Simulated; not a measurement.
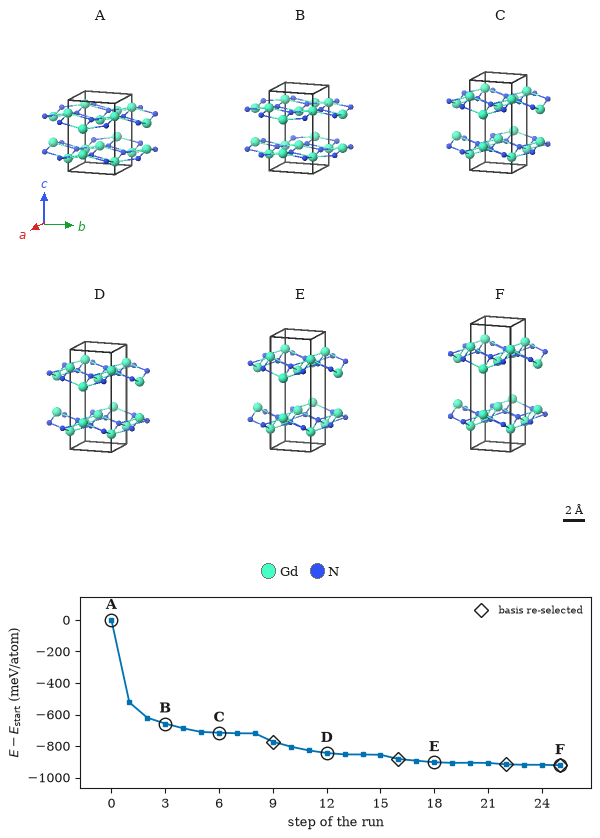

Frames of a relaxation of solid GdN (a generated structure, set up in I4/mmm) (coarse preliminary run), marked on the history of the run. Style: ball-and-stick. Shown: the conventional cell (2 times the calculation's cell), slightly off an axis. Lengths and directions refer to the drawn axes.

Method: DFT PBE, scalar-relativistic, plane waves, PAW. Set-up: plane-wave cutoff 420 eV; k-point mesh 6 × 6 × 6; occupations gaussian; smearing width 0.1 eV; collinear spin; cell and atoms relaxed; force threshold 0.04 eV/Å; at most 70 steps.

Question: What happens along the run?

Answer: The energy falls by 922 meV per atom in 21 accepted moves (25 points after the start). The largest force component goes from 4.6 to 0.018 eV/Å. Pressure: −12.03 GPa at the start and 0.07 GPa at the end. At 4 points the geometry stayed and the basis and grid were re-selected for the new cell (energy shift of 52.6 meV per atom at most each time). The largest moves relative to the cell, 0.011 Å, are those of Gd atoms. N stays in place. The volume changes by +28.4 %, with a = b 4.948 → 4.231 Å (−14.5 %), c 7.211 → 12.668 Å (+75.7 %). Near-neighbour distances that change, for instance: Gd–Gd 2.618 → 4.621 Å, Gd–N 2.523 → 2.282 Å, Gd–Gd 3.635 → 3.447 Å. Among the angles between lasting bonds that change: N–Gd–N 157.4° → 135.9°, Gd–N–Gd 157.4° → 135.9°, N–Gd–N 87.8° → 81.9°. The space group stays I4/mmm (No. 139). Energy changes below include the shifts from bases selected anew. From step 0 to 3: Gd atoms move most (0.24 Å), volume −2.0 %, energy −657 meV per atom. From step 3 to 6: Gd atoms move most (0.30 Å), volume +3.2 %, energy −58.1 meV per atom. From step 6 to 12: Gd atoms move most (0.02 Å), volume +8.1 %, energy −129 meV per atom. From step 12 to 18: Gd atoms move most (0.03 Å), volume +6.8 %, energy −58.6 meV per atom. From step 18 to 25: Gd atoms move most (0.06 Å), volume +9.9 %, energy −19.0 meV per atom.

The PBE cell relaxation behind this (4 atoms in its input) took 19 min (wall time) on one thread of Intel Xeon at 2.5 GHz (Skylake/Cascade Lake), with a peak memory of 0.59 GiB. Launch command: `dft run input.yaml --threads 1 --pin off --max-ram 2560MiB --backend cpu --events-out ev --progress --plain --runs-dir out`. The host was shared, and the program was a development build.
